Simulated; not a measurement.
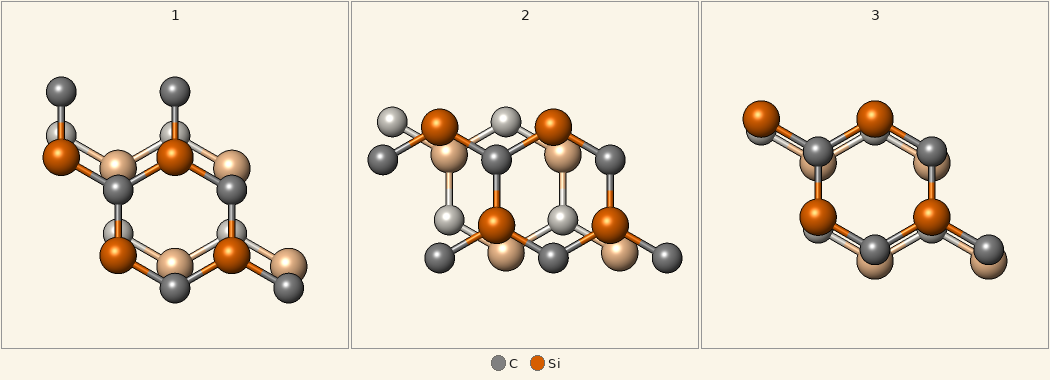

A bilayer of two SiC sheets of the honeycomb type, the upper one turned by 180 degrees about the normal (4 atoms in the cell). The upper layer of a bilayer is slid over the lower one; relaxed at each slide: nothing; the origin of the map has C3 above C1; the distance between the facing planes is held at 3.46 Å. Places are given modulo a cell vector. The map is drawn in real space over the plane of the slide. The scan uses a 6 × 6 grid; 10 points were computed and 26 follow by symmetry. All energies are given in J/m² relative to the lowest grid point. At a held distance the lowest stacking need not be the one that binds best once the distance relaxes. Level of theory: DFT PBE+D3(BJ), scalar-relativistic, plane waves, PAW. Settings: cutoff 420 eV, k-mesh 9×9×1, gaussian smearing 0.05 eV, no spin polarisation.

The numbered pictures are structures from this grid. They are seen from 5° off the normal. The lower layer is drawn fainter.

Question: Rank them by energy, lowest first.

Answer: 3, at (2/6, 4/6) of the cell vectors: 0.000 J/m²; 2, at (4/6, 3/6) of the cell vectors: 0.112 J/m²; 1, at (1/6, 2/6) of the cell vectors: 0.152 J/m².

The map, with the structures marked:

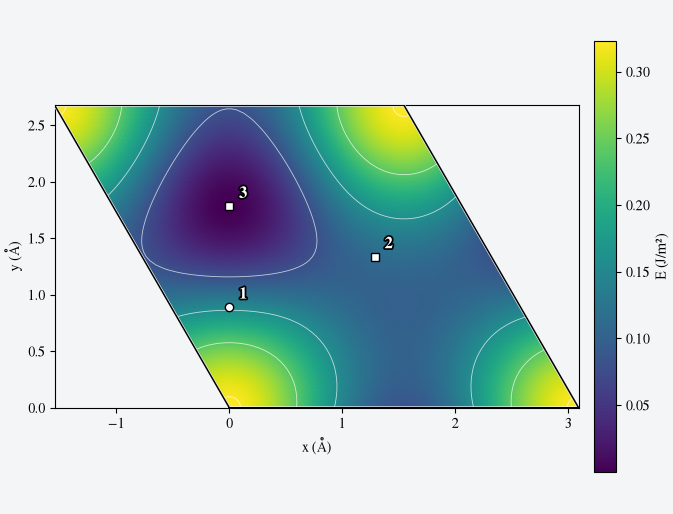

In the figure: a smooth colour map with a few white contour lines, the outline of one cell of the plane. Between grid points the surface is interpolated.

Run time: the run behind this (4 atoms in its input) needed 51 s (wall time) on one thread of Arm Neoverse V2. Command: `dft run input.yaml --threads 1 --pin off --max-ram 3072MiB --backend cpu --events-out ev --progress --plain --runs-dir out`. The host was shared, and the program was a development build.
